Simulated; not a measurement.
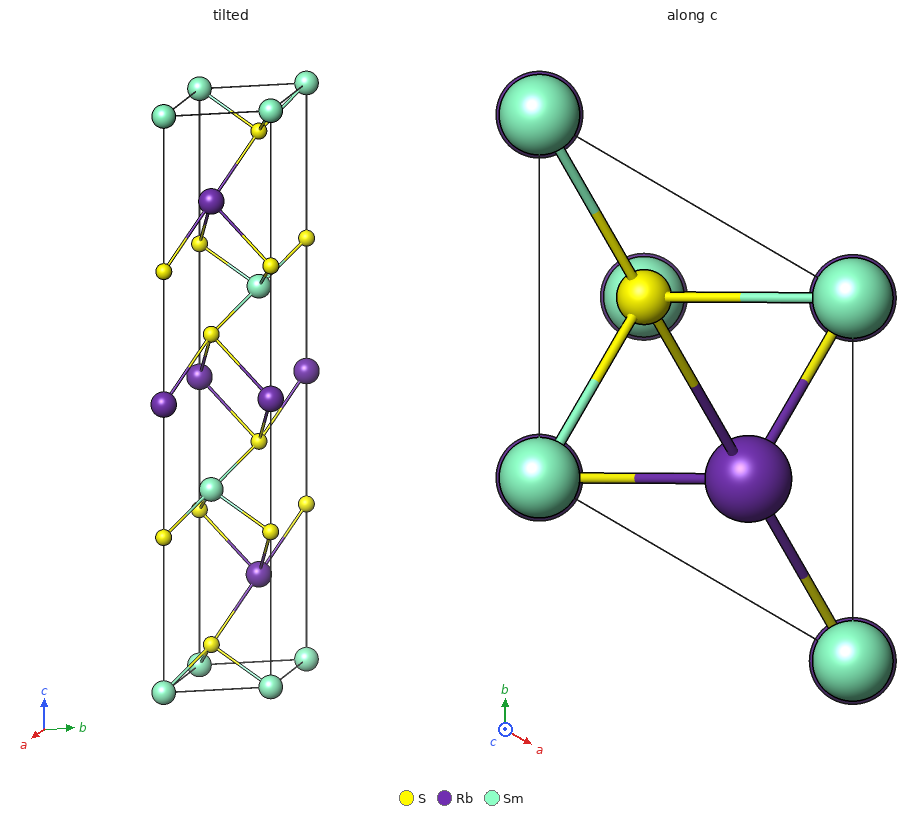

View slightly off an axis and along the c axis, drawn as a ball-and-stick model. One drawn cell (a repeat of the simulation cell) is framed, with atoms on its boundary repeated.

Unit-cell dimensions: a = 4.220 Å, b = 4.220 Å, c = 23.150 Å, α = 89.99°, β = 90.01°, γ = 120.32°.

> Formula?

RbSmS2. The cell holds 3 Rb, 3 Sm, 6 S, counting shared atoms by their share.

> Is the bonded network molecular, chain-like, layered or three-dimensional?

With all bonds counted the structure is a three-dimensional framework. Leaving out the bonds to Rb, what remains is SmS2 layers parallel to (001).

> Which symmetric structure lies closest to this one?

Strictly the space group is C2/m (No. 12, within 0.01 Å). It is a distorted form of a rhombohedral (trigonal R) structure, space group R-3m (No. 166) within 0.25 Å: α-NaFeO₂ type.

Source of the structure: a structure type known for this compound. It was relaxed at fixed volume with DFT PBE+U, scalar-relativistic, plane waves, PAW.

Timing: the PBE+U fixed-volume relaxation behind this (4 atoms in its input) took 94 s on 2 threads of Arm Neoverse V2, with a peak memory of 0.76 GiB. The command was `dft run input.yaml --threads 2 --pin off --max-ram 2662MiB --backend cpu --events-out ev --progress --plain --runs-dir out`. The host was shared, and the program was a development build.
